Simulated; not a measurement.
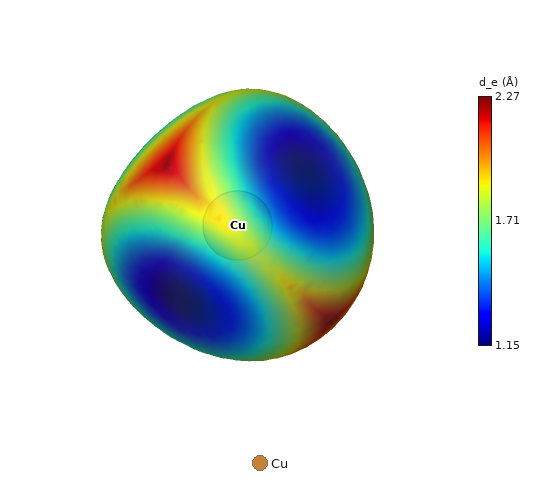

Hirshfeld surface computed for one Cu atom in Cu (Fd-3m, No. 227), coloured by d_e.

The surface is where the fragment's share of the procrystal density (the sum of the densities of spherically averaged neutral Hartree-Fock atoms) equals one half. d_i and d_e are the distances from the surface to the nearest nucleus inside and outside.

Origin of the cell: the end point of a relaxation with DFT r2SCAN, scalar-relativistic, plane waves, PAW; the starting structure was generated, so it need not be a known form of this composition.

```
Cu
1.0
     5.24910    0.00000    0.00000
     0.00000    5.24910    0.00000
     0.00000    0.00000    5.24910
Cu
8
Cartesian
  0.0000 0.0000 2.6246
  1.3123 3.9368 1.3123
  0.0000 2.6246 0.0000
  1.3123 1.3123 3.9368
  2.6246 0.0000 0.0000
  3.9368 3.9368 3.9368
  2.6246 2.6246 2.6246
  3.9368 1.3123 1.3123
```

### What is the shortest distance from the fragment to an atom outside it?

Cu–Cu, 2.27 Å.

### How is the surface shared among contacts (nearest atom inside ··· nearest atom outside)?

Cu···Cu 100 %. The surface faces 4 neighbours with more than 2 % of its area each: 4 Cu.

### Give the size and shape of the surface.

It encloses about 10.5 Å³, has an area of about 24 Å² and a globularity of 0.96 (1 for a sphere).

Timing: the r2SCAN cell relaxation behind this (2 atoms in its input) took 75 s of wall time on one thread (processor not recorded). The program was a development build.
